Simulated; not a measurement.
## Run report: YAs, density-of-states calculation

- system: YAs (Fm-3m, 2 atoms in the cell)
- method: DFT PBE, spin-orbit coupling, plane waves, PAW

Figures and captions count atoms from 1; the log counts them from 0 in places.

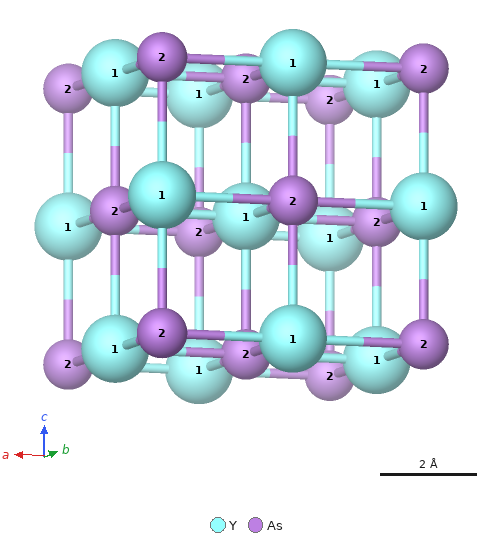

Figure 1. The input geometry (ball-and-stick view of the cell 4 times as large as that of the calculation, set on its symmetry axes, seen at an oblique angle; atoms are numbered from 1 in the order of the input). An atom can appear more than once, as a periodic image.

**Input file**
```yaml
crystal:
  lattice:
    - [0.0, 2.9130220291, 2.9130220291]
    - [2.9130220291, 0.0, 2.9130220291]
    - [2.9130220291, 2.9130220291, 0.0]
  atoms:
    - { symbol: "Y", position: [0.5, 0.5, 0.5] }
    - { symbol: As, position: [0.0, 0.0, 0.0] }
basis:
  ecutwfc: 420
  ecutrho_ratio: 4
kpoints:
  mp_grid: { grid: [10, 10, 10] }
hamiltonian:
  xc: pbe
scf:
  occupations: { method: gaussian, width: 0.05 }
output:
  forces: true
  stress: true
  eigenvalues: true
  populations: true
  dos: { projected: true, de: 0.02 }
  write_density: true
  write_potential: true
  elf: true
  volumetric_format: npy
magnetization:
  noncollinear: true
  spin_orbit: true
```

Launch command:
```bash
dft run input.yaml --threads 2 --pin off --max-ram 2662MiB --backend cpu --events-out ev --progress --plain --runs-dir out
```

**Output**
```
Engine: dft, aarch64-unknown-linux-gnu
Pseudopotentials: kind: paw_fr
Pseudopotential: Y, paw_fr, valence charge 11, recommended cutoff 420 eV (normal), Y.paw#standard-fr
Pseudopotential: As, paw_fr, valence charge 15, recommended cutoff 420 eV (normal), As.paw#standard-fr
Functional definition: PBE
  parameter kappa = 0.804
  parameter beta = 0.06672455060314922
  exchange = pbe_x(kappa = kappa, mu = beta*pi^2/3)
  correlation = pbe_c(beta = beta)
non-collinear run that drives no moment, with spin-orbit: no starting moment large enough to seed its density (crystal.atoms[].spin), no starting occupations that ask for one, no magnetisation constraint and no magnetic field, so the semilocal B_xc is pinned to zero
Crystal: 2 atoms, lattice volume = 49.438 Å³
Basis set: ecut = 420 eV, 941 PW (Γ), exchange–correlation on 60×60×60 points (8 copies of the dense FFT grid, shifted against one another)
Bands: 34, of which v1, the nominal top of the filled ones, is band 26 counted from 1 (25 counted from 0)
Symmetry: 48 space group operations + 48 with time reversal
Magnetic group: BNS 225.117 (UNI 1619), of the structure as read, at distance tolerance 3.7e-5 Å
k-points: 47 of 1000
Projection manifold: j_resolved (fully-relativistic pseudo-atomic orbitals)
Non-local potential: Y, projectors of the file, l = 0: 3, l = 1: 4, l = 2: 4, l = 3: 2
Non-local potential: As, projectors of the file, l = 0: 2, l = 1: 4, l = 2: 6, l = 3: 2
PAW form: soft (Blöchl's): semilocal exchange-correlation on the pseudo side does not see the compensation charge
PAW one-centre angular grid: Y, 590 points (default); XC on 64 Gauss nodes
PAW one-centre angular grid: As, 590 points (default); XC on 64 Gauss nodes
Initial density: superposition of atomic densities (chi_scale 0.1, normalization cell, long waves kept (reshape's long-wave potential 0.00 eV rms))
Initial wavefunctions: pseudopotential atomic-orbital guess
Functional: x = pbe(κ = 0.804, μ = 0.2195149727645171), c = pbe(β = 0.06672455060314922)
SCF iter   1: F=—  HF=-8708.911835 eV  |F-HF|=—  |Δ(HF+E_count)|=         —  Δρ=3.27e-2  dr2=4.81e-1  dr2_m=0.00e0 (ungated)  ethr=3.10e-3  |M|=0.00e0 ∫|m|=0.00e0 μB  |m|>n=0.0e0 m-floor=0.0e0 τ_xc=0.0e0  β_m=0.30  ⟨swp⟩=6.7  Hψ=3756  notcnv=0  defer=2
preconditioner: auto → none  [insulator: Δε(μ)=0.056 eV  Ē_g=7.088 eV  σ=0.050 eV  W_gap=0.55  n_scr=14 (ndim 8)  ℏωp=14.9 eV  f_vac=0.000  D(μ)=0.29/eV (n_scr^D=0)  ε∞_Penn≈5.4]
SCF iter   2: F=—  HF=-8708.808212 eV  |F-HF|=—  |Δ(HF+E_count)|=   1.04e-1  Δρ=2.03e-2  dr2=1.36e-1  dr2_m=0.00e0 (ungated)  ethr=1.85e-3  |M|=0.00e0 ∫|m|=0.00e0 μB  |m|>n=0.0e0 m-floor=0.0e0 τ_xc=0.0e0  β_m=0.41  ⟨swp⟩=2.5  Hψ=1193  notcnv=0  defer=130
preconditioner: auto → Kerker (q_TF=auto, 2.451 Å⁻¹)  [metal: Δε(μ)=0.037 eV  Ē_g=7.328 eV  σ=0.050 eV  W_gap=0.40  n_scr=14 (ndim 8)  ℏωp=14.9 eV  f_vac=0.000  D(μ)=0.28/eV (n_scr^D=0)]
spin=Noncollinear: Kerker preconditioning applied to the charge; magnetization (m_x, m_y, m_z) channels mix plain (no charge-response kernel on spin).
SCF iter   3: F=—  HF=-8708.799807 eV  |F-HF|=—  |Δ(HF+E_count)|=   8.40e-3  Δρ=1.13e-2  dr2=5.35e-2  dr2_m=0.00e0 (ungated)  ethr=5.24e-4  |M|=0.00e0 ∫|m|=0.00e0 μB  |m|>n=0.0e0 m-floor=0.0e0 τ_xc=0.0e0  β_m=0.71  ⟨swp⟩=2.1  Hψ=956  notcnv=0  defer=130
SCF iter   4: F=—  HF=-8708.800577 eV  |F-HF|=—  |Δ(HF+E_count)|=   7.70e-4  Δρ=2.30e-3  dr2=4.68e-3  dr2_m=0.00e0 (ungated)  ethr=2.06e-4  |M|=0.00e0 ∫|m|=0.00e0 μB  |m|>n=0.0e0 m-floor=0.0e0 τ_xc=0.0e0  β_m=0.64  ⟨swp⟩=3.0  Hψ=1363  notcnv=0  defer=130
SCF iter   5: F=—  HF=-8708.799304 eV  |F-HF|=—  |Δ(HF+E_count)|=   1.27e-3  Δρ=9.42e-4  dr2=3.10e-4  dr2_m=0.00e0 (ungated)  ethr=1.80e-5  |M|=0.00e0 ∫|m|=0.00e0 μB  |m|>n=0.0e0 m-floor=0.0e0 τ_xc=0.0e0  β_m=0.82  ⟨swp⟩=2.0  Hψ=1297  notcnv=0  defer=130
SCF iter   6: F=—  HF=-8708.799505 eV  |F-HF|=—  |Δ(HF+E_count)|=   2.02e-4  Δρ=1.49e-4  dr2=1.65e-5  dr2_m=0.00e0 (ungated)  ethr=1.19e-6  |M|=0.00e0 ∫|m|=0.00e0 μB  |m|>n=0.0e0 m-floor=0.0e0 τ_xc=0.0e0  β_m=0.91  ⟨swp⟩=2.0  Hψ=920  notcnv=0  defer=130
SCF iter   7: F=—  HF=-8708.799510 eV  |F-HF|=—  |Δ(HF+E_count)|=   4.97e-6  Δρ=6.13e-5  dr2=2.51e-6  dr2_m=0.00e0 (ungated)  ethr=6.33e-8  |M|=0.00e0 ∫|m|=0.00e0 μB  |m|>n=0.0e0 m-floor=0.0e0 τ_xc=0.0e0  β_m=0.95  ⟨swp⟩=3.0  Hψ=1421  notcnv=0  defer=130
SCF iter   8: F=-8708.799511 eV  HF=-8708.799511 eV  |F-HF|=2.19e-8  |Δ(HF+E_count)|=   7.44e-7  Δρ=9.01e-6  dr2=3.29e-8  dr2_m=0.00e0 (ungated)  ethr=3.85e-10  |M|=0.00e0 ∫|m|=0.00e0 μB  |m|>n=0.0e0 m-floor=0.0e0 τ_xc=0.0e0  ⟨swp⟩=11.3  Hψ=5492  notcnv=0
SCF 1 converged in 8 iterations: F = -8708.799511 eV  dr2 = 3.29e-8
  greatest PAW one-centre occupation: 0.999 electrons in one spin orbital (limit 2), on the As atom at site 1 (counted from 0), in its partial waves of l = 2
SCF converged after 8 iterations
Magnetization: |M| = 0.0000 μB,  M = (+0.0000, +0.0000, +0.0000) μB
Absolute magnetization: 0.0000 μB (∫|m|)
  site 0: m = (+0.0000, +0.0000, +0.0000) μB, |m| = 0.0000 μB  (R = 1.20 Å)
  site 1: m = (+0.0000, +0.0000, +0.0000) μB, |m| = 0.0000 μB  (R = 1.20 Å)
Free energy (F): -8708.799511 eV
Harris-Foulkes:  -8708.799511 eV  (|F-HF|=2.19e-8)
Internal energy: -8708.799306 eV  (E = F + TS)
E sigma→0 (E₀):  -8708.799408 eV
Entropy (-TS):   -0.000205 eV (-0.103 meV/atom)
Fermi energy:    10.495053 eV
--- Per-component energies (eV) ---
  E_band       = -324.104638
  E_kinetic    = 409.496700
  E_local      = -2342.717158  (includes V_loc(G=0)·N_el)
  E_nonlocal   = -621.138841
  E_hartree    = 1166.097446
  E_xc         = -254.094464
  E_vxc        = -280.423614  (∫ρ·V_xc dr)
  E_paw        = -4661.609010  (= ΣΔE_a)
  E_vpaw       = 178.486162  (= ΣTr[D̂ρ^β])
  E_aug_tail   = 0.000012  (compensation charges beyond the density's cutoff)
  E_ewald      = -2404.833992
  E_smearing   = -0.000205  (= −TS)
  E_closure    = 0.000000  (closes the sum)
  Σ components = -8708.799511   (vs F -8708.799511, Δ=0.00e0)
--- Forces (eV/Å), atoms counted from 1 ---
  atom   1  Y      0.00000000    -0.00000000     0.00000000
  atom   2  As    -0.00000000     0.00000000     0.00000000
  max |Σ_I F_I| component: 2.55e-29 eV/Å
--- Stress (GPa, compression-positive) ---
       -0.023428       0.000000      -0.000000
        0.000000      -0.023428       0.000000
       -0.000000       0.000000      -0.023428
  P = ⅓ Tr σ = -0.0234 GPa (-0.234 kbar)
--- Band table (eV; the first three rows and the last of 47) ---
  k-point 0: bands = ["-31.9786", "-31.9786", "-24.3572", "-24.3572", "-24.3572", "-24.3572", "-23.6331", "-23.6331", "-23.6331", "-23.6331", "-23.6247", "-23.6247", "-12.9146", "-12.9146", "-11.4670", "-11.4670", "-11.4670", "-11.4670", "-0.4548", "-0.4548", "10.6884", "10.6884", "11.0500", "11.0500", "11.0500", "11.0500", "11.8448", "11.8448", "11.8448", "11.8448", "11.8907", "11.8907", "12.5981", "12.5981"]
  k-point 1: bands = ["-31.9775", "-31.9775", "-24.3572", "-24.3572", "-24.3572", "-24.3572", "-23.6332", "-23.6332", "-23.6331", "-23.6331", "-23.6246", "-23.6246", "-12.9208", "-12.9208", "-11.4817", "-11.4817", "-11.4683", "-11.4683", "-0.3472", "-0.3472", "9.9402", "9.9402", "10.3193", "10.3193", "10.4498", "10.4498", "12.0581", "12.0581", "12.0642", "12.0642", "12.1781", "12.1781", "13.2589", "13.2589"]
  k-point 2: bands = ["-31.9745", "-31.9745", "-24.3573", "-24.3573", "-24.3571", "-24.3571", "-23.6334", "-23.6334", "-23.6330", "-23.6330", "-23.6245", "-23.6245", "-12.9372", "-12.9372", "-11.5191", "-11.5191", "-11.4717", "-11.4717", "-0.0483", "-0.0483", "8.5969", "8.5969", "9.5259", "9.5259", "9.6542", "9.6542", "12.3861", "12.3861", "12.4869", "12.4869", "12.4953", "12.4953", "14.5395", "14.5395"]
  k-point 46: bands = ["-31.9634", "-31.9634", "-24.3570", "-24.3570", "-24.3560", "-24.3560", "-23.6330", "-23.6330", "-23.6318", "-23.6318", "-23.6239", "-23.6239", "-12.9964", "-12.9964", "-11.5885", "-11.5885", "-11.5528", "-11.5528", "0.6901", "0.6901", "7.9160", "7.9160", "8.2348", "8.2348", "8.3590", "8.3590", "12.5073", "12.5073", "13.8346", "13.8346", "14.1823", "14.1823", "14.8738", "14.8738"]
--- Löwdin populations: 2 sites ---
  site symbol       q [e]
     0      Y     10.4190
     1     As     15.5393
  spilling = 0.001605 (of n_electrons = 26.000000)
```

**File populations.tsv**
```
# site	symbol	l	j	q
# orbitals = lowdin
# n_electrons = 26.000000
# spilling = 0.001605
0	Y	0_4S	0.5	1.973851
0	Y	0_5S	0.5	0.442626
0	Y	1_4P	0.5	1.996398
0	Y	1_4P	1.5	3.991677
0	Y	2_4D	1.5	0.823448
0	Y	2_4D	2.5	1.190991
1	As	0_4S	0.5	1.563768
1	As	1_4P	0.5	1.352640
1	As	1_4P	1.5	2.625970
1	As	2_3D	1.5	3.998813
1	As	2_3D	2.5	5.998084
```

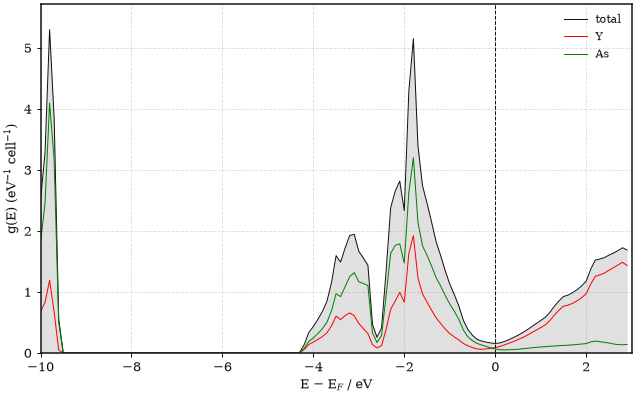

Figure 2. Density of states (projected on Löwdin-orthogonalised atomic shells), with energies from the Fermi level. There are states at the Fermi level: a metal at this level of theory.

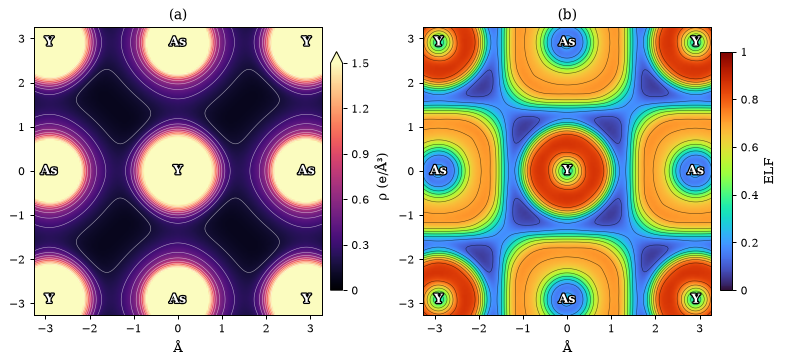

Figure 3. (a) valence electron density; (b) electron localisation function on the (100) plane of the conventional cell. The section cuts through Y and As sites. Y–As (2.91 Å): the density is about 0.24 e/Å³ at the midpoint; the ELF is about 0.35 at the midpoint (no shared pair; the contact is polar). Away from the nuclei the density in this plane falls to 0.08 e/Å³ at its lowest. The strong features right at Y lie inside the PAW spheres (semicore, d or f shells) and say nothing about bonding. The fields are those of the smooth PAW valence density.

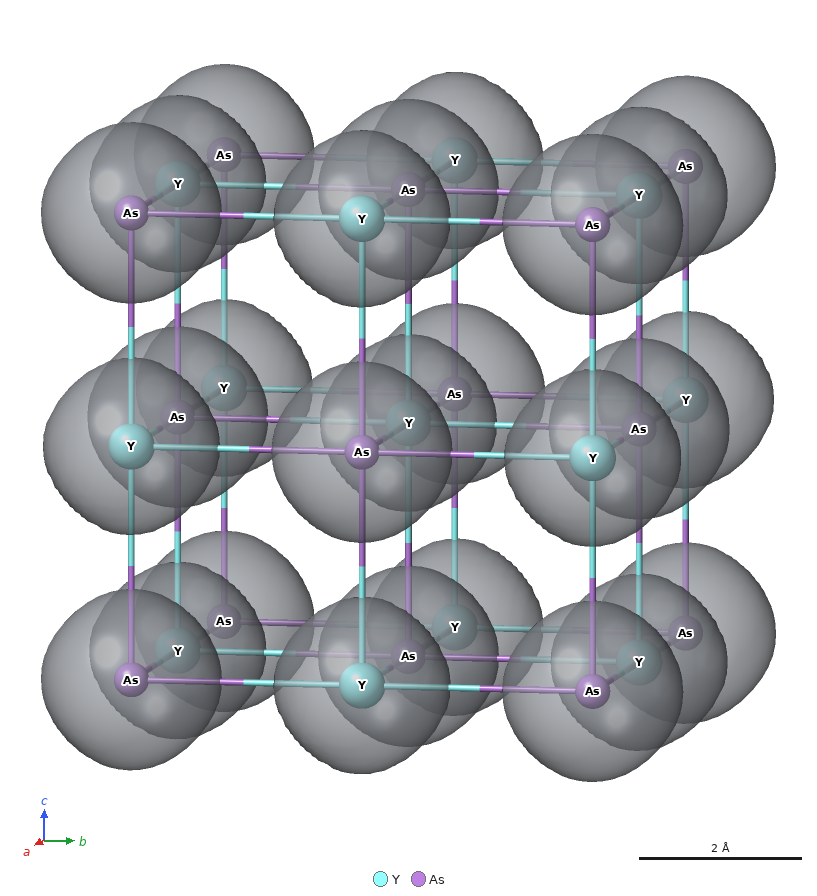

Figure 4. Isosurface of the valence pseudo-density at 0.4 e/Å³ (grey), seen slightly off an axis. Sticks mark near contacts. The outline is the cell set on symmetry axes. At this value the density breaks into separate islands; it holds about 80 % of the electrons treated as valence (semicore included). It is pinched off along the Y–As (2.91 Å) contacts. On the grid the lowest density along these lines, outside the cores, is 0.24 e/Å³ (Y–As, 2.91 Å).

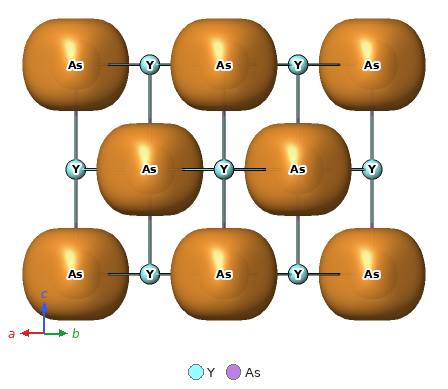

Figure 5. Isosurface of the electron localisation function at 0.6 (orange), seen along [110]. Core shells and regions of very low density are left out. Sticks mark near contacts. The outline is the cell set on symmetry axes. Values along the shortest contacts: Y–As (2.91 Å): the ELF is about 0.35 at the midpoint (no shared pair; the contact is polar).

**Key numbers**

| quantity | value |
| --- | --- |
| outcome | converged |
| space group (tolerance 0.01 Å) | Fm-3m (225) |
| electrons treated | 26 |
| free energy | −8708.7995 eV |
| Fermi energy | 10.495 eV |
| gap on the k-point mesh | none (metallic) |
| net moment of the cell | 0.00 μB |
| integrated absolute moment | 0.00 μB |
| pressure | −0.02 GPa |
| largest force (length of the vector) | under 0.001 eV/Å |
| hardware | 2 threads of Arm Neoverse V2, 24 GiB of memory available, shared host |
| wall time | 9.4 s (CPU time 18 s) |
| peak memory | 0.51 GiB |
